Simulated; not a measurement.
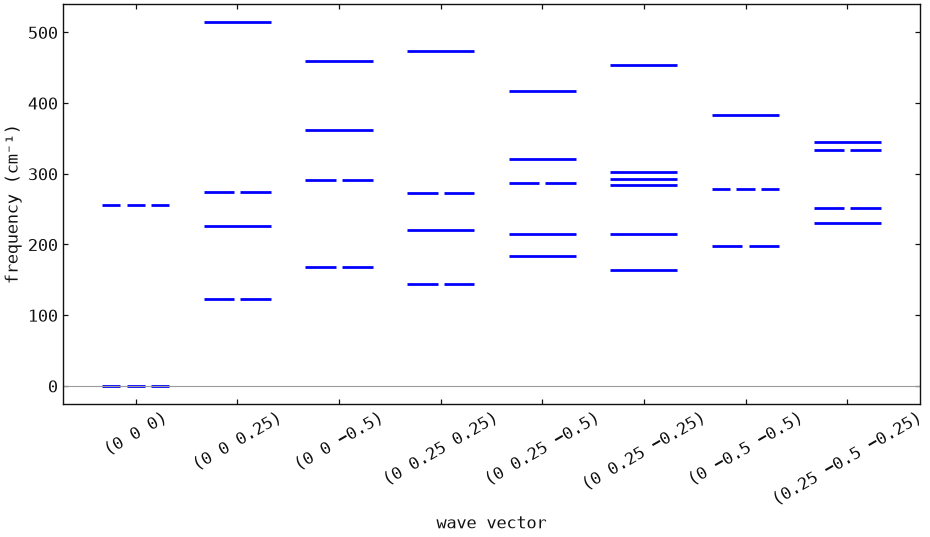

The figure shows the phonon frequencies at several wave vectors (in fractions of the reciprocal vectors of the given cell). Imaginary frequencies are drawn as negative.

How it was computed, with an electronic-structure code: harmonic phonon frequencies at the irreducible points of a q mesh with atoms at rest in the given cell, q in fractions of the reciprocal cell vectors, no long-range term at q = 0, imaginary frequencies are negative, the first points where there are many; plane waves with PAW datasets. Level: PBE, no spin polarisation.

For which of these solids was it computed?
A. Li, Cmcm (No. 63), 20.3 Å³/atom
B. SiO₂, C2 (No. 5), 13.6 Å³/atom
C. CaO, Fm-3m (No. 225), 14.1 Å³/atom

C, CaO: modes from 0.0 to 513.9 cm⁻¹. The others give: Li, modes from 0.0 to 332.9 cm⁻¹; SiO₂, modes from 0.0 to 1036.9 cm⁻¹.

For Li, limits of the calculation: metal sensitive to the k mesh; structure snapped to symmetry.

For SiO₂, limits of the calculation: vibrations at or below zero.

Timing: 3 timed runs behind this (PBE phonon) took 1.9 to 7.8 min of wall time each, on one thread of various Arm Neoverse and Intel Xeon processors. The hosts were shared, and the program was a development build.
